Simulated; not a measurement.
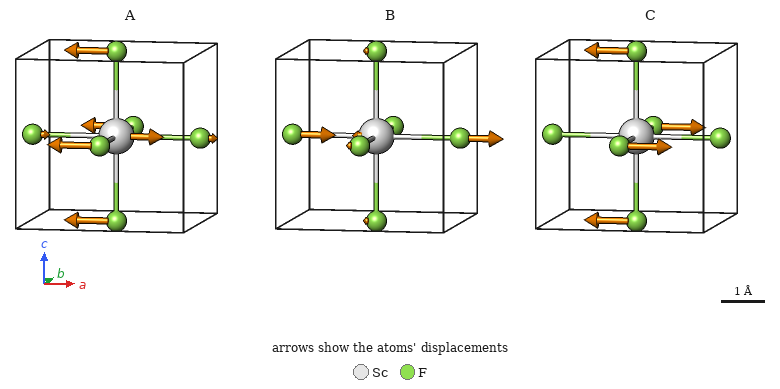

Modes of crystalline ScF3 (a generated structure), space group Pm-3m (No. 221), at the zone centre (one member of each degenerate set). The orange arrows give the relative displacements of the atoms. Style: ball-and-stick. Shown: the cell of the calculation, slightly off an axis.

Theory: DFT PBE, scalar-relativistic, plane waves, PAW.

Frequencies are those without the non-analytic (LO–TO) term.

**Which are infrared-active and which Raman-active?**

A is T₁u, infrared-active by symmetry (195 cm⁻¹). B is T₁u, infrared-active by symmetry (421 cm⁻¹). C is T₂u, silent by symmetry (neither infrared- nor Raman-active) (133 cm⁻¹). The crystal has a centre of inversion, so no mode is both.

Cost: the PBE phonon run behind this needed 3.6 min of wall time on one thread of Arm Neoverse V1, with a peak memory of 0.7 GiB. The host was shared, and the program was a development build.
